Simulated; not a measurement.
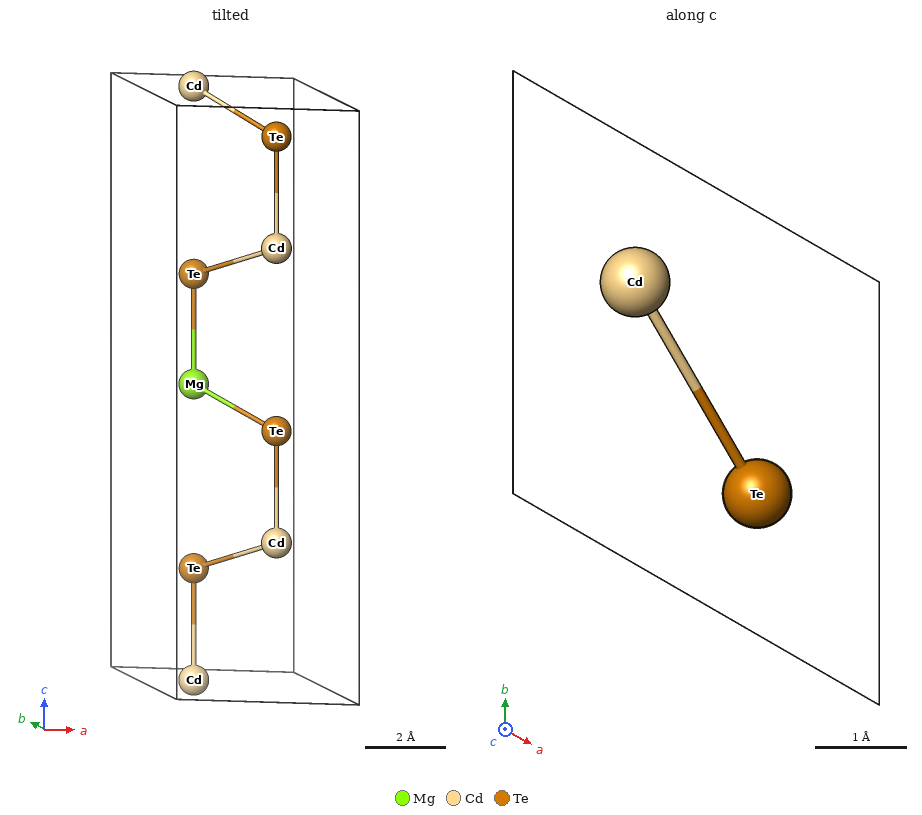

View slightly off an axis and along the c axis, drawn as a ball-and-stick model. The box is the conventional unit cell; atoms on or close to its faces, edges and corners are drawn wherever they repeat.

MgCd3Te4, space group P3m1 (No. 156), a = 4.661 Å, b = 4.661 Å, c = 15.238 Å, α = 90.00°, β = 90.00°, γ = 120.00°. The cell started as a structure type filled with these elements by a generator (whether the compound takes this form wasn't checked). Earlier steps of the study, as a rule a relaxation of our own, may have changed the cell and positions, so they can lie some per cent off the listed ones. An electronic-structure calculation with the program was run on it.

This one geometry was computed with an electronic-structure code (DFT, plane waves, PAW) at three levels of theory: PBE, LDA and r2SCAN.

> Which level gives the highest pressure at this volume, and what does that say about its equilibrium volume?

Highest: PBE (0.0 GPa), which points to the largest equilibrium volume. Lowest, with the smallest volume: LDA (-3.2 GPa). Levels within 0.5 GPa of each other can't be told apart.

> How does the band gap change with the level of theory?

LDA: a gap of 0.66 eV, direct; PBE: a gap of 0.90 eV, direct; r2SCAN: a gap of 1.42 eV, direct.

> Collect the results in a table.

| level | cutoff (eV) | k-mesh of the run's cell | gap (eV) | pressure (GPa) |
| --- | --- | --- | --- | --- |
| PBE | 420 | 6×6×2 | 0.90 | 0.0 |
| LDA | 420 | 6×6×2 | 0.66 | -3.2 |
| r2SCAN | 500 | 6×6×2 | 1.42 | -1.0 |

Gaps are taken on the k-mesh or band path of each run.

Wall-clock times with 8 atoms in the input: LDA single point, 57 s; PBE single point, 59 s; r2SCAN single point, 82 s. They ran on 4 threads of Intel Xeon Platinum 8488C (Sapphire Rapids). Launch command: `dft run input.yaml --threads 4 --pin off --max-ram 8192MiB --backend cpu --events-out ev --progress --plain --runs-dir out`. Each time covers all that its run computed. The hosts were shared, and the program was a development build.
